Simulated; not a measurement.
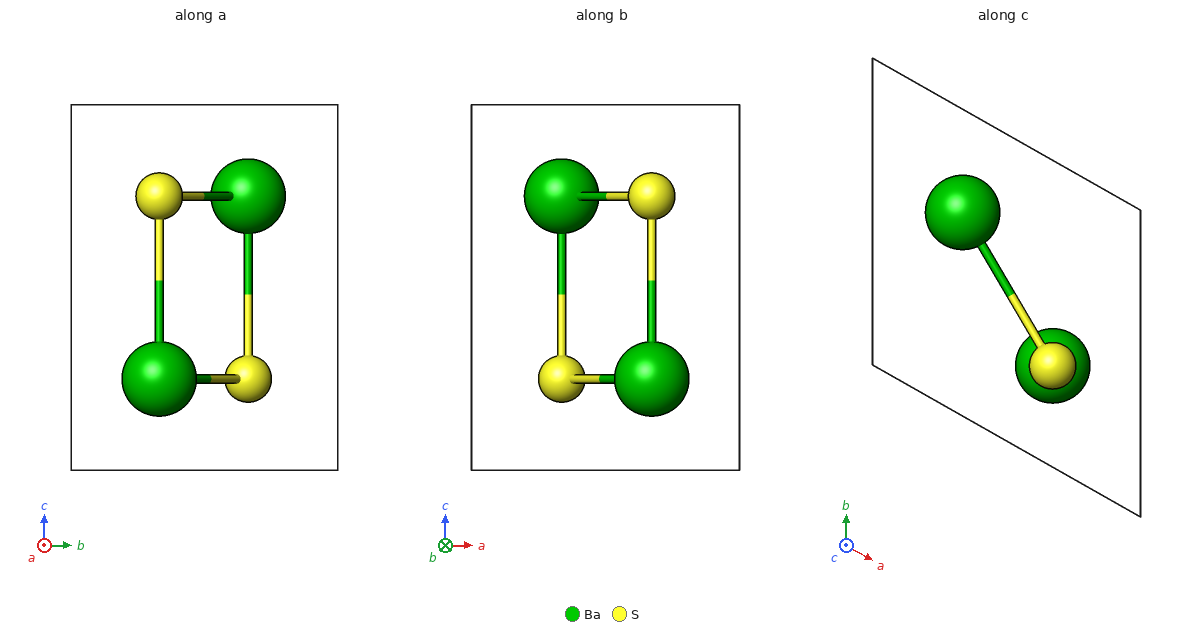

This ball-and-stick model is shown along the a axis, along the b axis and along the c axis. Lines trace the edges of the unit cell.

Lattice parameters: a = 5.3819 Å, b = 5.3586 Å, c = 6.3833 Å, α = 90.000°, β = 90.000°, γ = 119.570°.

> Set out the cell and atoms as a CIF in P1 with every atom of the cell, with free fractional coordinates to two decimals.

```cif
data_structure
_symmetry_space_group_name_H-M 'P 1'
_symmetry_Int_Tables_number 1
_cell_length_a 5.3819
_cell_length_b 5.3586
_cell_length_c 6.3833
_cell_angle_alpha 90.000
_cell_angle_beta 90.000
_cell_angle_gamma 119.570
_cell_volume 160.11
loop_
_atom_site_label
_atom_site_type_symbol
_atom_site_fract_x
_atom_site_fract_y
_atom_site_fract_z
_atom_site_occupancy
Ba1 Ba 0.34 0.66 0.75 1
Ba2 Ba 0.67 0.33 0.25 1
S1 S 0.34 0.66 0.25 1
S2 S 0.67 0.33 0.75 1
```

It goes back to a structure type filled with these elements by a generator (whether the compound takes this form wasn't checked). The cell was then strained or its atoms displaced on purpose. It was run through an electronic-structure code as a DFT input.

The HSE06 single point behind this (4 atoms in its input) took 3.6 min of wall time on 4 threads of Intel Xeon 6975P-C (Granite Rapids), with a peak memory of 3.9 GiB. The host was shared, so the time is rough. The program was a development build.
